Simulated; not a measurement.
**YbI$_{2}$: density, localisation and related maps**

```
CELL_PARAMETERS angstrom
7.80145 0.00000 0.00000
0.00000 7.80145 0.00000
0.00000 0.00000 7.80145
ATOMIC_POSITIONS crystal
Yb 0.50000 0.00000 0.00000
Yb 0.00000 0.50000 0.00000
Yb 0.00000 0.00000 0.50000
Yb 0.50000 0.50000 0.50000
I 0.25000 0.25000 0.25000
I 0.75000 0.75000 0.25000
I 0.75000 0.25000 0.75000
I 0.25000 0.75000 0.75000
I 0.75000 0.25000 0.25000
I 0.25000 0.75000 0.25000
I 0.25000 0.25000 0.75000
I 0.75000 0.75000 0.75000
```

Space group Fm-3m; a structure generated by program, which may or may not match a known phase; computed without spin polarisation; no Hubbard U on the f states and no spin–orbit coupling.

The calculation used an electronic-structure code, DFT PBE, scalar-relativistic, plane waves, PAW.

The density is the valence pseudo-density of a PAW calculation; it isn't the true density close to the nuclei.

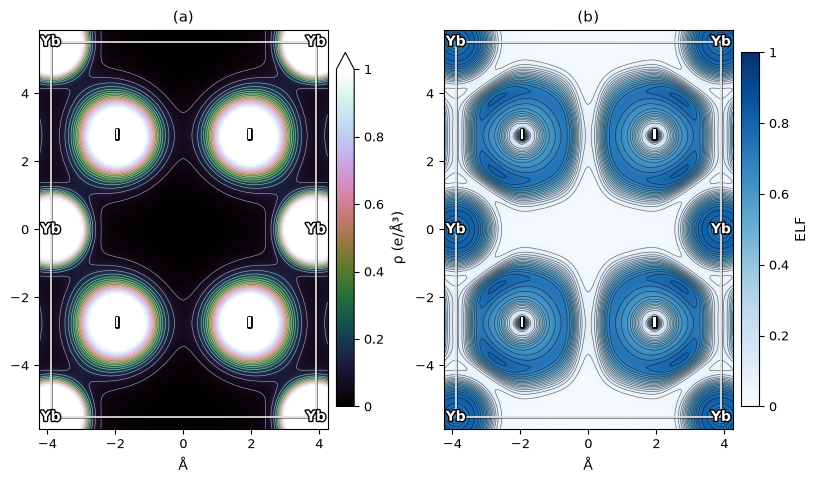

Figure 1. (a) valence charge density (pseudo); (b) ELF on the (011) plane of the conventional cell.

What does the map show?

Answer. The plane passes through Yb and I nuclei.
Yb–I (3.38 Å): ρ at the midpoint is about 0.14 e/Å³, with its minimum of 0.12 e/Å³ about 1.5 Å from Yb; the ELF peaks at about 0.80 in the valence shell of I, 1.3 Å from its nucleus, and drops to about 0.05 between the two atoms (no shared electron pair shows on this line).
Between the atoms the lowest density in this plane is 0.002 e/Å³.
The features right at Yb lie inside the PAW spheres, where the map follows smoothed inner orbitals and isn't to be read closely.

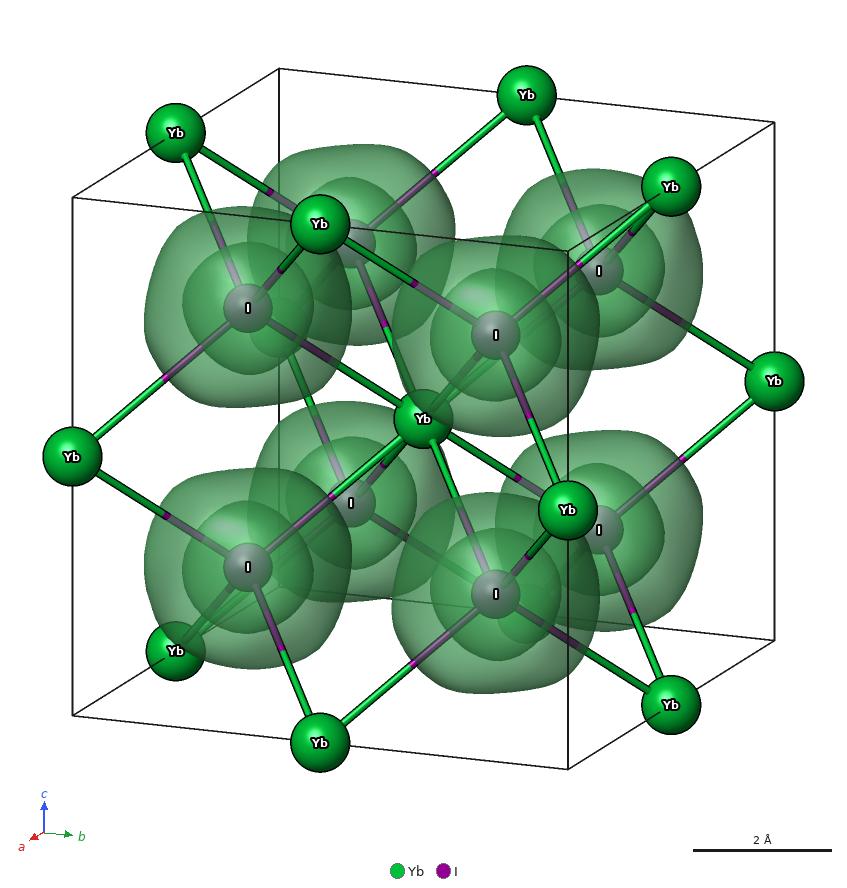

Figure 2. Isosurface of the electron localisation function at 0.65 (green), seen slightly off an axis. Only the valence region is drawn (cores and ρ < 0.01 e/Å³ removed). Sticks mark near contacts.

Describe the localisation domains.

Answer. The surface consists of eight regions wrapped around I (the valence shell of each), counted in one cell of 12 atoms. Regions shared between cells count once.

Which way does charge flow, and how much by Bader's partition?

Answer. Electrons move from Yb towards I. Bader charges: Yb +1.49 and I −0.74 e.

Metal or insulator at this level of theory?

Answer. It is gapped, with a Kohn–Sham gap of 0.49 eV at the computed k-points (the band edges may lie off the mesh, which would make the gap smaller).

Run time: the PBE single point behind this (3 atoms in its input) needed 42 s of wall time on one thread of Intel Xeon Platinum 8259CL (Skylake/Cascade Lake), with a peak memory of 0.57 GiB. Launch command: `dft run input.yaml --threads 1 --pin off --max-ram 2560MiB --backend cpu --events-out ev --progress --plain --runs-dir out`. The host was shared, and the program was a development build.
